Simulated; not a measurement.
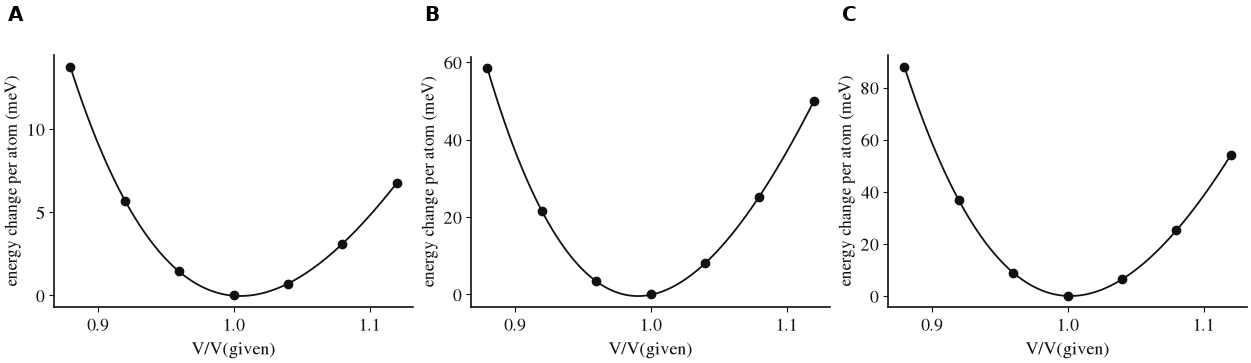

Each panel shows the energy change per atom against V/V(given) for one of these solids: As, P6_3/mmc (No. 194), 19.3 Å³/atom; Ge, Im-3m (No. 229), 19.3 Å³/atom; Hg, P6_3/mmc (No. 194), 31.1 Å³/atom.

Method: plane-wave DFT, scalar-relativistic PAW made under PBE with cores redone for the functional, no dispersion; the given relaxed cell is scaled uniformly, energy at zero smearing counts from the unscaled cell, pressure at the given Fermi-Dirac smearing is positive in compression. Level: PBE, no spin polarisation.

Question: Which panel belongs to which solid?

Answer: A is Hg (energy change per atom from 0.00 meV to 13.74 meV, V0 31.29 Å³/atom, B0 6.76 GPa); B is Ge (energy change per atom from 0.00 meV to 58.41 meV, V0 19.15 Å³/atom, B0 62.6 GPa); C is As (energy change per atom from 0.00 meV to 87.96 meV, V0 19.29 Å³/atom, B0 78.6 GPa).

For Hg, limits of the calculation: no dispersion: the cell expands far past the measured one.

Time and hardware: 21 timed runs behind this (PBE equation of state) needed 2.1 to 20 s of wall time each (median 6.7 s), on one thread of Intel Xeon Platinum 8259CL (Skylake/Cascade Lake). The hosts were shared with other jobs. The program was a development build.
